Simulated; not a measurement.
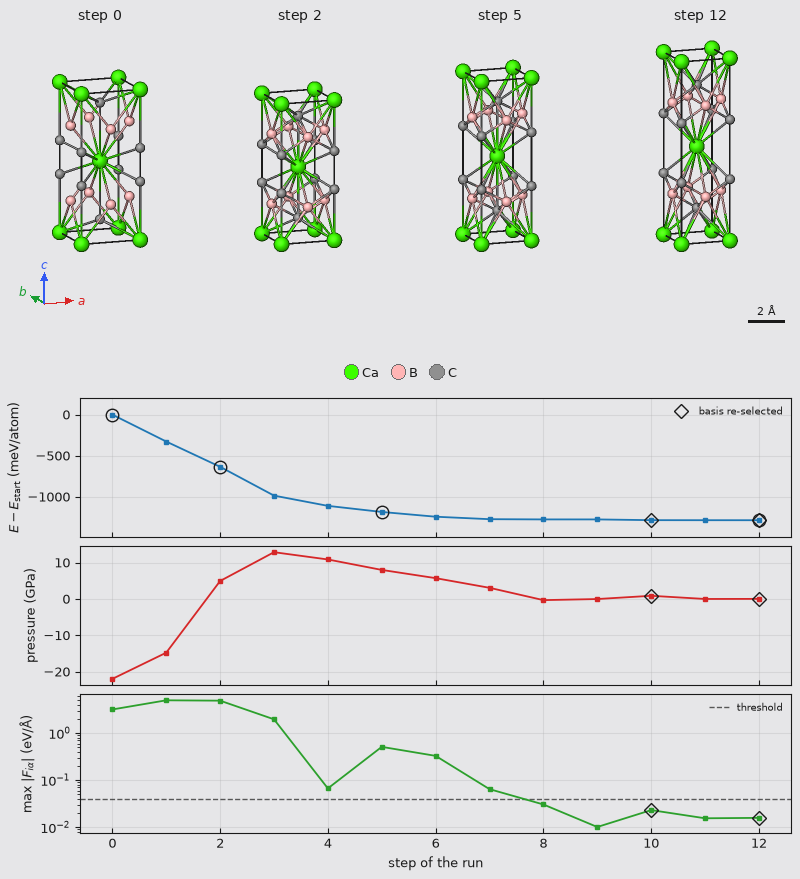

Frames of a relaxation of crystalline CaB2C2 (built on the LiCu2P2 type) (coarse preliminary run), marked on the history of the run. A ball-and-stick model of the conventional cell (2 times the calculation's cell), seen slightly off an axis. Lengths and directions refer to the drawn axes.

Case: LiCu2P2 type (I4/mmm, No. 139).

The calculation used DFT PBE, scalar-relativistic, plane waves, PAW.

Input
```yaml
crystal:
  lattice:
    - [-1.7510304401, 1.7510304401, 4.3021200677]
    - [1.7510304401, -1.7510304401, 4.3021200677]
    - [1.7510304401, 1.7510304401, -4.3021200677]
  atoms:
    - { symbol: Ca, position: [0.0, 0.0, 0.0] }
    - { symbol: B, position: [0.75, 0.25, 0.5] }
    - { symbol: B, position: [0.25, 0.75, 0.5] }
    - { symbol: C, position: [0.388, 0.388, 0.0] }
    - { symbol: C, position: [0.612, 0.612, 0.0] }
basis:
  ecutwfc: 420
kpoints:
  mp_grid: { grid: [8, 8, 8] }
hamiltonian:
  xc: pbe
scf:
  occupations: { method: gaussian, width: 0.1 }
  lower_state_search: "off"
output:
  forces: true
  stress: true
  eigenvalues: true
relax:
  adjacent_minimum: "off"
  f_tol: 0.04
  max_steps: 70
  cell: { stress_tol: 0.4 }
```

Command:
```bash
dft run input.yaml --threads 1 --pin off --max-ram 2560MiB --backend cpu --events-out ev --progress --plain --runs-dir out
```

**Describe the path.**

The largest moves relative to the cell, 0.54 Å, are those of C4 and C5. C4 goes along −c. Ca and B stay in place. The drawn cell changes as follows: a = b 3.502 → 2.891 Å (−17.5 %), c 8.604 → 10.441 Å (+21.3 %); the volume changes by −17.3 %. Among the contacts that change: C4–C5 1.927 → 3.410 Å, Ca1–Ca1 3.502 → 2.891 Å, B2–B3 2.476 → 2.044 Å, B2–C4 2.116 → 1.705 Å. Bond angles that change, for instance: Ca1–C5–Ca1 137.5° → 100.3°, Ca1–B2–Ca1 78.3° → 57.9°, Ca1–C5–Ca1 82.4° → 65.8°. The space group stays I4/mmm (No. 139). The energy falls by 1286 meV per atom in 10 accepted moves (12 points after the start). The largest force component goes from 3.2 to 0.016 eV/Å. Pressure: −21.98 GPa at the start and 0.02 GPa at the end. At 2 points the geometry stayed and the basis and grid were re-selected for the new cell (energy shift of 9.0 meV per atom at most each time). Cost: 53 s on 1 thread of Arm Neoverse V1, with other jobs on the host, peak memory 0.35 GiB. Energy changes below include the shifts from bases selected anew. From step 0 to 2: C atoms move most (0.20 Å), volume −24.2 %, energy −635 meV per atom. From step 2 to 5: C atoms move most (0.26 Å), volume +3.7 %, energy −550 meV per atom. From step 5 to 12: C atoms move most (0.02 Å), volume +5.2 %, energy −101 meV per atom.

| step | E − E(0), meV/atom | largest force component, eV/Å | pressure, GPa | volume, Å³/atom | note |
| --- | --- | --- | --- | --- | --- |
| 0 | 0.00 | 3.1665 | -21.98 | 10.553 |  |
| 1 | -327.56 | 4.9560 | -14.77 | 9.172 |  |
| 2 | -635.15 | 4.8689 | 4.94 | 7.998 |  |
| 3 | -985.97 | 1.9573 | 12.86 | 7.880 |  |
| 4 | -1110.85 | 0.0668 | 10.86 | 8.129 |  |
| 5 | -1184.99 | 0.5093 | 7.98 | 8.297 |  |
| 6 | -1242.98 | 0.3279 | 5.72 | 8.391 |  |
| 7 | -1273.06 | 0.0644 | 3.07 | 8.518 |  |
| 8 | -1275.87 | 0.0305 | -0.32 | 8.684 |  |
| 9 | -1275.94 | 0.0101 | -0.02 | 8.667 |  |
| 10 | -1284.92 | 0.0232 | 0.87 | 8.667 | same geometry, new basis |
| 11 | -1285.48 | 0.0155 | 0.00 | 8.725 |  |
| 12 | -1285.63 | 0.0158 | 0.02 | 8.725 | same geometry, new basis |
